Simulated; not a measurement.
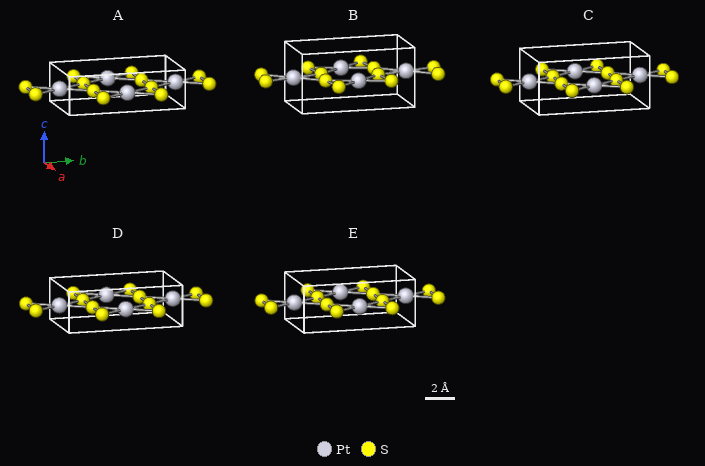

5 geometries from one relaxation of crystalline PtS2 (a generated structure, set up in Pbam) (coarse preliminary run), in shuffled order. Style: ball-and-stick. Shown: the cell of the calculation, slightly off an axis.

These are results of DFT PBE, scalar-relativistic, plane waves, PAW, not measurements. (plane-wave cutoff 420 eV; k-point mesh 4 × 2 × 4; occupations gaussian; smearing width 0.1 eV; no spin polarisation; cell and atoms relaxed; force threshold 0.04 eV/Å; at most 70 steps)

Put them in the order of the run, from the start to the converged end.

B, C, E, D, A. They are steps 0, 3, 5, 7, 12, at +348 meV per atom, +188 meV per atom, +161 meV per atom, +59.3 meV per atom relative to the last. Over 10 accepted moves (12 points after the start) the energy falls by 348 meV per atom. Largest force component: 0.49 eV/Å at the start, 0.00098 eV/Å at the end. The pressure goes from 3.78 to 0.07 GPa. The line search rejected the trial step at point 9 of the run, counted from 0. At 1 point the geometry stayed and the basis and grid were re-selected for the new cell (energy shift of 0.5 meV per atom at most each time). The largest moves relative to the cell, 0.54 Å, are those of S atoms. Pt stays in place. The volume changes by −25.0 %, with a 4.449 → 5.006 Å (+12.5 %), b 8.091 → 8.325 Å (+2.9 %), c 4.198 → 2.720 Å (−35.2 %). Near-neighbour distances that change, for instance: S–S 4.198 → 2.720 Å, Pt–Pt 4.198 → 2.720 Å, S–S 2.246 → 2.503 Å, Pt–S 2.275 → 2.430 Å. Among the angles between lasting bonds that change: Pt–S–Pt 156.8° → 179.6°, Pt–S–S 98.9° → 121.3°, Pt–S–S 137.9° → 120.7°. The space group, which depends on the tolerance, stays Pbam (No. 55).

Limits of the set-up: the k-point mesh may be coarse for a cell with partly filled bands; without a dispersion correction the spacing of layers or molecules that only dispersion holds together is unreliable.

Time and hardware: the PBE cell relaxation behind this (6 atoms in its input) took 73 s on one thread of Arm Neoverse V2, with a peak memory of 0.41 GiB. The command was `dft run input.yaml --threads 1 --pin off --max-ram 2560MiB --backend cpu --events-out ev --progress --plain --runs-dir out`. The host was shared with other jobs. The program was a development build.
